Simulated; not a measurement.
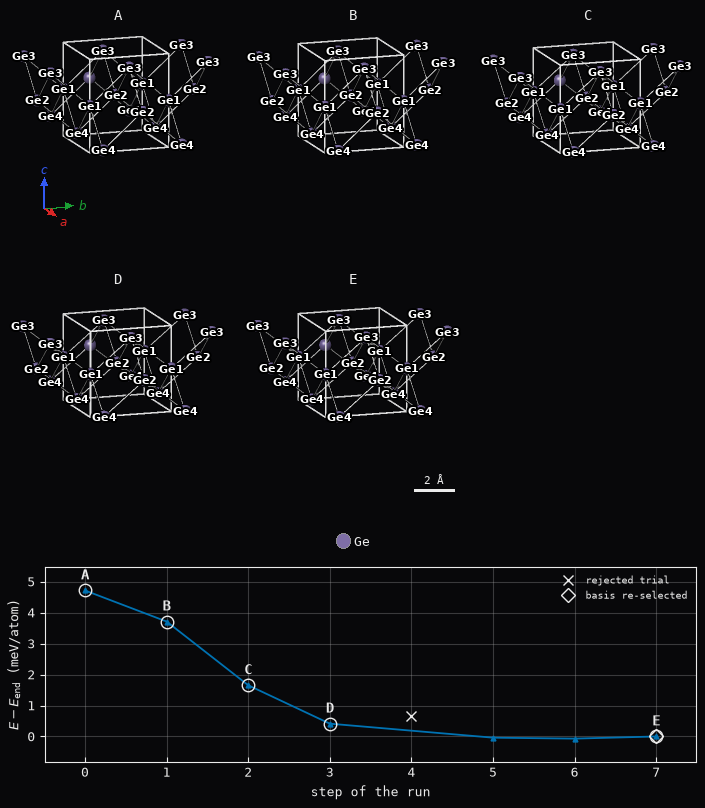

Frames of a relaxation of crystalline Ge (a generated structure, set up in P4/nmm), marked on the history of the run. A ball-and-stick model of the cell of the calculation, seen slightly off an axis.

All numbers below come from DFT PBE, scalar-relativistic, plane waves, PAW. (plane-wave cutoff 420 eV; k-point mesh 12 × 12 × 10; occupations gaussian; smearing width 0.1 eV; no spin polarisation; cell and atoms relaxed; force threshold 0.01 eV/Å; at most 80 steps)

Question: Describe the path.

Answer: The largest moves relative to the cell, 0.053 Å, are those of Ge3 and Ge4. Ge4 goes along −c. The volume changes by −2.3 %, with a = b 4.155 → 4.278 Å (+3.0 %), c 4.793 → 4.416 Å (−7.9 %). Some distances before and after: Ge1–Ge3 2.767 → 2.755 Å. Bond angles that change, for instance: Ge3–Ge1–Ge3 97.3° → 101.8°, Ge1–Ge3–Ge2 64.1° → 66.6°, Ge3–Ge1–Ge4 115.9° → 113.4°. The space group stays P4/nmm (No. 129). After 5 accepted moves (7 points after the start) the energy has fallen by 4.7 meV per atom. The largest force component goes from 0.03 to 0.00024 eV/Å. The pressure goes from −0.37 to 0.01 GPa. The line search rejected the trial step at point 4 of the run, counted from 0. At 1 point the geometry stayed and the basis and grid were re-selected for the new cell (energy shift of 0.1 meV per atom at most each time). Energy changes below include the shifts from bases selected anew. From step 0 to 1: volume −1.4 %, energy −1.0 meV per atom. From step 1 to 2: Ge atoms move most (0.02 Å), volume −1.9 %, energy −2.1 meV per atom. From step 2 to 3: volume +0.2 %, energy −1.2 meV per atom. From step 3 to 7: Ge atoms move most (0.02 Å), volume +0.8 %, energy −0.4 meV per atom.

The PBE cell relaxation behind this (4 atoms in its input) took 1.9 min on one thread of Intel Xeon 6975P-C (Granite Rapids), with a peak memory of 0.67 GiB. The command was `dft run input.yaml --threads 1 --pin off --max-ram 2560MiB --backend cpu --events-out ev --progress --plain --runs-dir out`. The host was shared, so the time is rough. The program was a development build.
